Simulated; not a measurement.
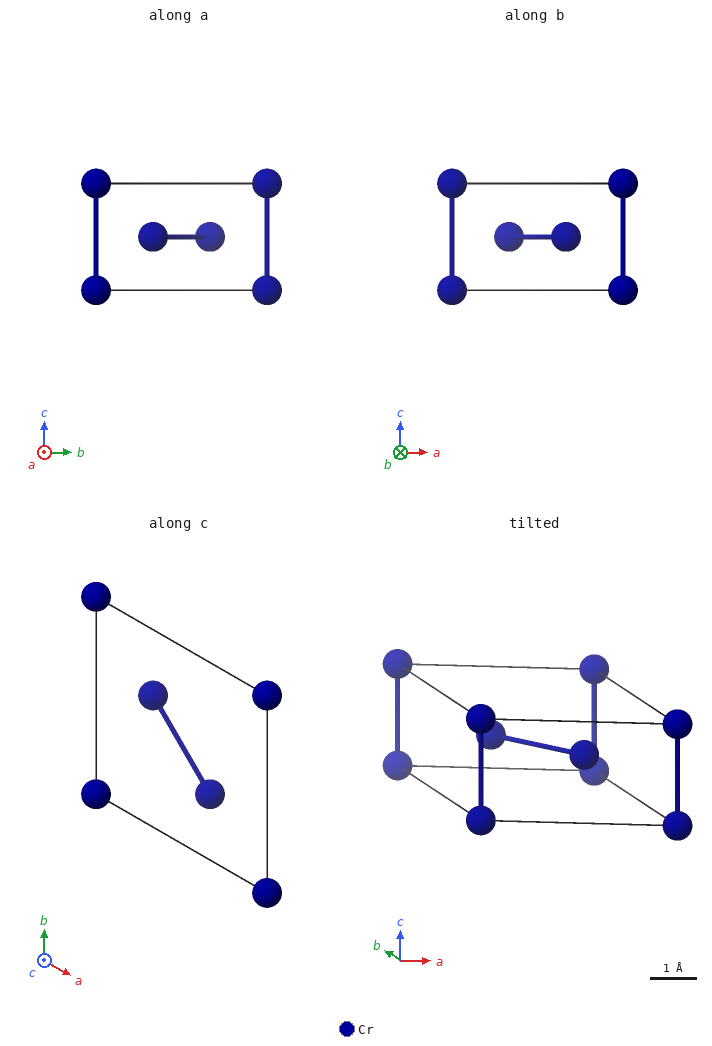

View along the a axis, along the b axis, along the c axis and slightly off an axis, drawn as a ball-and-stick model. The wireframe shows the conventional unit cell.

Lattice parameters: a = 4.311 Å, b = 4.311 Å, c = 2.330 Å, α = 90.00°, β = 90.00°, γ = 120.00°.

Put the structure into a table of Wyckoff sites.

Space group P6/mmm (No. 191).
| atom | site | x | y | z |
| --- | --- | --- | --- | --- |
| Cr | 1a | 0.0000 | 0.0000 | 0.0000 |
| Cr | 2d | 0.3333 | 0.6667 | 0.5000 |

The model was built from a structure type filled with this element by a generator (whether the element takes this form wasn't checked). Earlier steps of the study may have refined or changed the cell and positions. It went into a calculation with the program.

At this level of theory the cell isn't at rest (stretched, at -8 GPa), so its distances can differ from those at equilibrium, the more so the softer the solid.

Run time: the revPBE equation of state behind this (3 atoms in its input) took 38 s on 2 threads (processor not recorded). The program was a development build.
